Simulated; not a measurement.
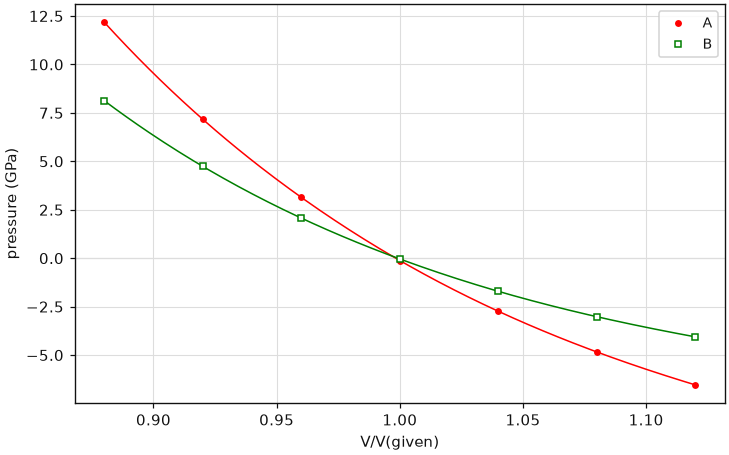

The plot gives the computed pressure against V/V(given), with one curve for each functional, for Al (space group Im-3m). The labels are replaced by letters. In alphabetical order the cases are: BLYP; LDA.

Method: plane-wave DFT, scalar-relativistic PAW made under PBE with cores redone for the functional, no dispersion; the given relaxed cell is scaled uniformly, energy at zero smearing counts from the unscaled cell, pressure at the given Fermi-Dirac smearing is positive in compression. All runs: no spin polarisation.

```tsv
setting	value
wave cutoff	420 eV
smearing width	0.1 eV
```

### Which letter stands for which functional?

A: LDA; B: BLYP.

Cost: 14 timed runs behind this took 0.45 to 1.4 s of wall time each (median 0.66 s), on 2 threads of Arm Neoverse V1 or Arm Neoverse V2. The hosts were shared with other jobs. The program was a development build.
